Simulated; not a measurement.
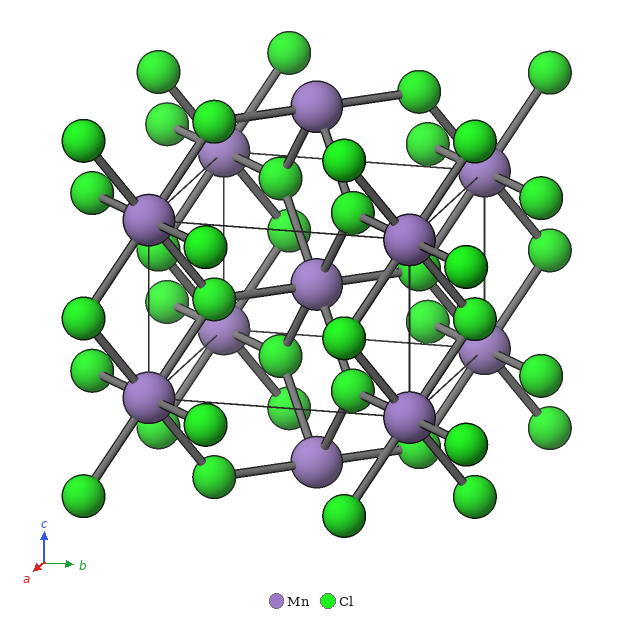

This ball-and-stick model is shown slightly off an axis. The simulation cell is drawn as a box. Every bond is drawn to its end, so some atoms lie outside the box.

Input for the calculation:
```yaml
crystal:
  lattice:
    - [5.973871, 0.0, 0.0]
    - [0.0, 5.973871, 0.0]
    - [0.0, 0.0, 4.057962]
  atoms:
    - { symbol: Mn, position: [0.0, 0.0, 0.0] }
    - { symbol: Mn, position: [0.5, 0.5, 0.5] }
    - { symbol: Cl, position: [0.3053, 0.3053, 0.0] }
    - { symbol: Cl, position: [0.1947, 0.8053, 0.5] }
    - { symbol: Cl, position: [0.6947, 0.6947, 0.0] }
    - { symbol: Cl, position: [0.8053, 0.1947, 0.5] }
  symmetry: { tolerance: 0.0003 }
kpoints:
  mp_grid: { grid: [2, 2, 3], shift: [0, 0, 0] }
magnetization:
  spin_polarized: false
scf:
  occupations: { method: fermi_dirac }
hamiltonian:
  pseudopotentials: { kind: paw }
  xc: hse06
basis:
  ecutwfc: 420
  fft_grid_basis: typed
output:
  forces: true
  stress: true
  eigenvalues: true
  bader: true
  populations: true
  elf: true
  write_potential: true
  volumetric_format: npy
  dos:
    e_range: [-12, 8]
    de: 0.05
    projected: { site_lists: { Cl: [Cl], Mn: [Mn] } }
    method: { smearing: { sigma: 0.1, scheme: gaussian } }
```

Setup: unnamed code, DFT, PAW plane waves, HSE06; a basis cut at 420 eV, k-points on a 2×2×3 grid, Fermi-Dirac smearing of 0.1 eV, no spin polarisation (a spin-restricted run, not always the ground state). The pressure of the cell is -11 GPa.

List the Bader charges.

Mn +1.28 e; Cl -0.64 e.

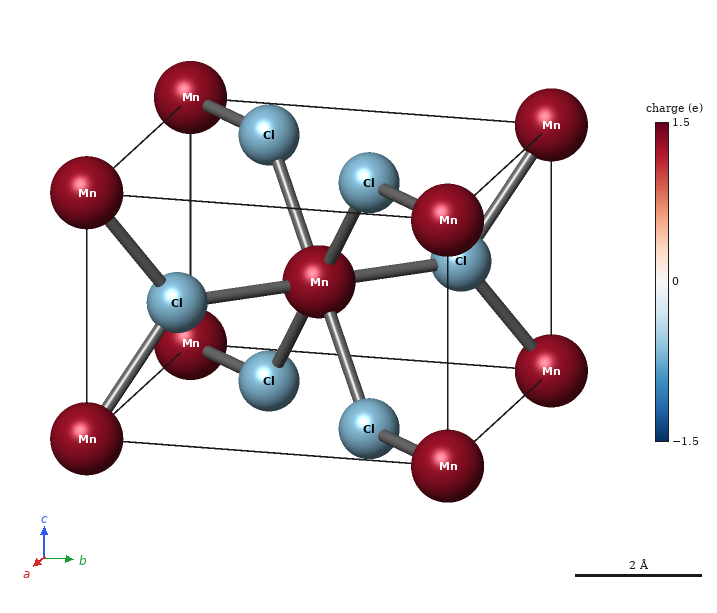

The atoms coloured by those charges.

What is drawn is a generated cell, made by putting these elements into a known structure type (the compound may or may not exist in this form); it hasn't been relaxed. It was the input of a calculation with the program.

At this level of theory the cell isn't at rest (stretched, at -11 GPa), so its distances can differ from those at equilibrium, the more so the softer the solid.

The run behind this (6 atoms in its input) took 34 s (wall time) on 2 threads (processor not recorded). The program was a development build.
